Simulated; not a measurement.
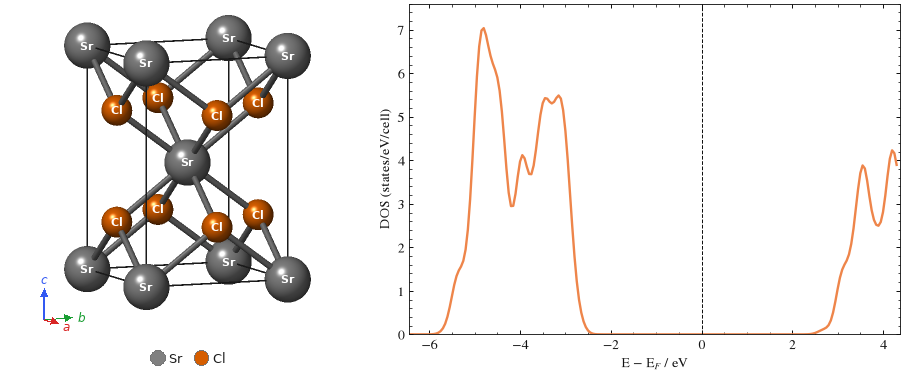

Density of states, beside the structure. Energies are counted from the Fermi level. The curve is built from the levels of the k mesh with Gaussians 0.3 eV wide, which also blur the band edges.

The input:

```
crystal:
  lattice:
    - [0.0, 3.4102751331, 3.5470096865]
    - [3.4102751331, 0.0, 3.5470096865]
    - [3.4102751331, 3.4102751331, 0.0]
  atoms:
    - { symbol: Sr, position: [0.0, 0.0, 0.0] }
    - { symbol: Cl, position: [0.25, 0.25, 0.25] }
    - { symbol: Cl, position: [0.75, 0.75, 0.75] }
kpoints:
  mp_grid: { grid: [6, 6, 6] }
  band_path:
    path:
      - [0.0, 0.0, 0.0]
      - [0.5, 0.0, 0.5]
      - [0.625, 0.25, 0.625]
      - [0.375, 0.375, 0.75]
      - [0.5, 0.5, 0.5]
      - [0.5, 0.25, 0.75]
      - [0.0, 0.5, 0.5]
    npoints: 1
hamiltonian:
  xc: pbe
scf:
  occupations: { method: fermi_dirac, width: 0.02 }
  n_extra_bands: 4
output:
  forces: true
  stress: true
  eigenvalues: true
  write_density: true
  write_potential: true
  elf: true
  volumetric_format: npy
```

Command:
```bash
dft run input.yaml --threads 4 --pin off --max-ram 4608MiB --backend cpu --events-out ev --progress --plain --runs-dir out
```

### Is there a gap at the Fermi level, and how wide?

There is a gap; over the k points computed it is 5.29 eV (indirect; the smallest direct gap is 5.39 eV).

### Where is the tallest peak of the filled states in the window?

Within the window shown, the tallest peak of the filled states lies 2.1 eV under the valence-band top, at about 7 states per eV and cell.

### How wide is the upper valence band?

The upper group of valence states starts about 3.0 eV under the valence-band top (which lies at −2.7 eV on this axis), with a gap beneath it; it holds about 12 electrons a cell.

Run time: the PBE single point behind this (3 atoms in its input) took 0.96 s of wall time on 4 threads of Arm Neoverse V2. The host was shared, so the time is rough. The program was a development build.
